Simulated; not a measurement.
System: BAs.

Method: relaxed lattice of one prototype by several density functionals, zero stress, symmetry kept, spin-unpolarised plane waves.

prototype zincblende; atoms in cell 2; periodic directions 3.

What does the calculation give for the volume per atom by functional? The cases: PBE; HSE06; r2SCAN; LDA; PBEsol.

The least value, 13.249 Å³, is that of LDA, and the largest, 13.904 Å³, that of PBE.

```tsv
functional	volume per atom (Å³)	lattice constant a (Å)
PBE	13.904	4.809
HSE06	13.585	4.772
r2SCAN	13.684	4.784
LDA	13.249	4.733
PBEsol	13.546	4.768
```

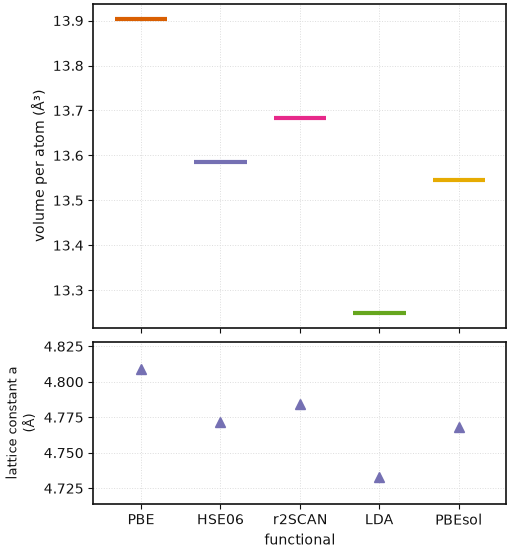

Run times: 5 timed runs behind this (inputs of 2 atoms) needed 1.6 to 22 s of wall time each (median 2.4 s), on 4 threads of Arm Neoverse V1. The hosts were shared, so the times are rough. The program was a development build.
